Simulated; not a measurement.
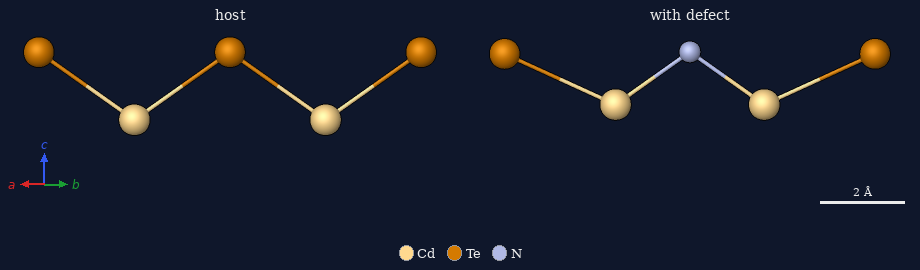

Left: perfect CdTe. Right: the same region with one point defect, after relaxing the atoms in a supercell of 64 sites. A ball-and-stick model of the atoms within 4.6 Å of one point, in a slice 3.4 Å thick across the line of sight, seen along [110].

Level of theory: DFT, PBEsol, PAW, plane waves. Settings: plane-wave cutoff 420 eV; k-point mesh 1 × 1 × 1; mesh shifted by (0.25, 0.25, 0.25); no spin polarisation. Fermi-Dirac smearing of 0.01 eV. A uniform background neutralises the charged cell. The axes drawn are those of the host's conventional cell.

Question: Which defect is it?

Answer: A tellurium atom is replaced by nitrogen.

The charge state of the cell is −1.

Question: What does the relaxation do around it?

Answer: In the host the Te atom has 4 Cd at 2.81 Å; the N atom ends with 4 Cd at 2.18 to 2.19 Å. Of the host's atoms, a cadmium atom moves furthest from its site, by 0.63 Å.

Limits of the set-up: the cell is charged, on a uniform background, and energies carry no finite-size correction.

Time and hardware: the PBEsol relaxation behind this (64 atoms in its input) took 16 s (wall time) on one NVIDIA GB300 GPU, with 8 threads of Arm Neoverse V2. Command: `dft run in.yaml --threads 8 --pin off --max-ram 118750MiB --runs-dir r --events-out ev --progress --plain --backend cuda --devices 0,`. The machine was shared, and the program was a development build.
